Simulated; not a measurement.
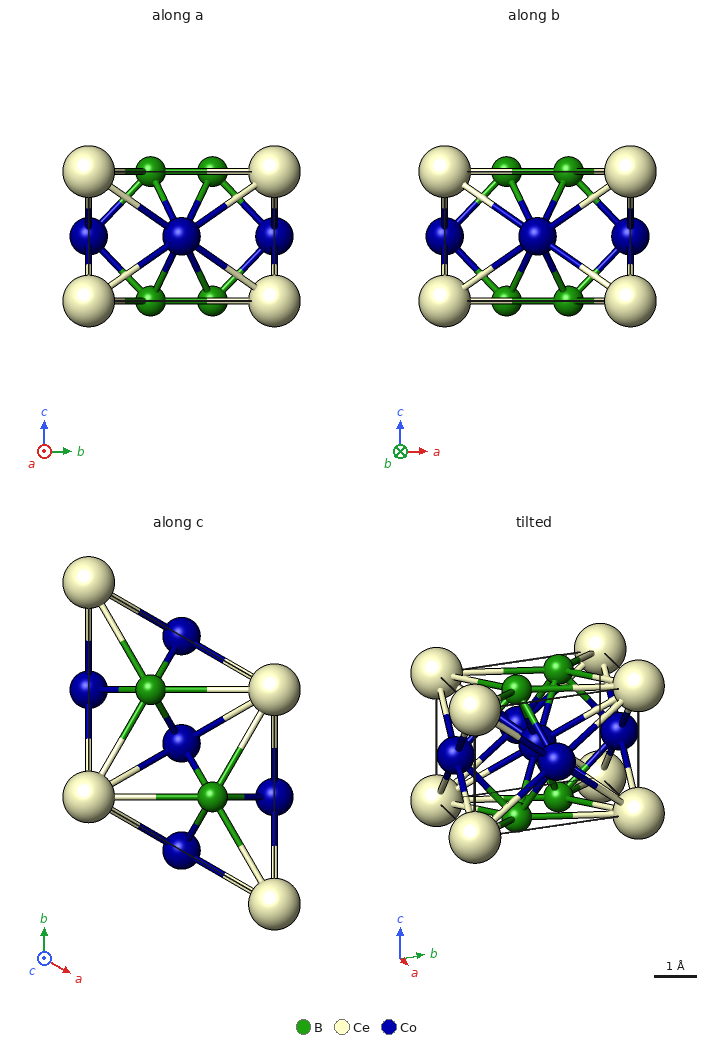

This ball-and-stick model is shown along the a axis, along the b axis, along the c axis and slightly off an axis. One conventional unit cell is framed, with atoms on its boundary repeated.

Lattice parameters: a = 5.1932 Å, b = 5.1932 Å, c = 3.1347 Å, α = 90.000°, β = 90.000°, γ = 120.000°.

Q: Set out the cell and atoms as a CIF with its space group and independent sites.

A:
```cif
data_structure
_symmetry_space_group_name_H-M 'P 6/m m m'
_symmetry_Int_Tables_number 191
_cell_length_a 5.1932
_cell_length_b 5.1932
_cell_length_c 3.1347
_cell_angle_alpha 90.000
_cell_angle_beta 90.000
_cell_angle_gamma 120.000
_cell_volume 73.21
loop_
_atom_site_label
_atom_site_type_symbol
_atom_site_symmetry_multiplicity
_atom_site_Wyckoff_symbol
_atom_site_fract_x
_atom_site_fract_y
_atom_site_fract_z
_atom_site_occupancy
B1 B 2 c 0.3333 0.6667 0.0000 1
Ce1 Ce 1 a 0.0000 0.0000 0.0000 1
Co1 Co 3 g 0.5000 0.0000 0.5000 1
```

The picture shows a generated cell, made by putting these elements into a known structure type (the compound may or may not exist in this form); the geometry isn't optimised. A calculation with the program used it as input.

At this level of theory the cell isn't at rest (stretched, at -20 GPa), so its distances can differ from those at equilibrium, the more so the softer the solid.

Run time: the run behind this (6 atoms in its input) needed 2.5 min of wall time on one thread (processor not recorded). The program was a development build.
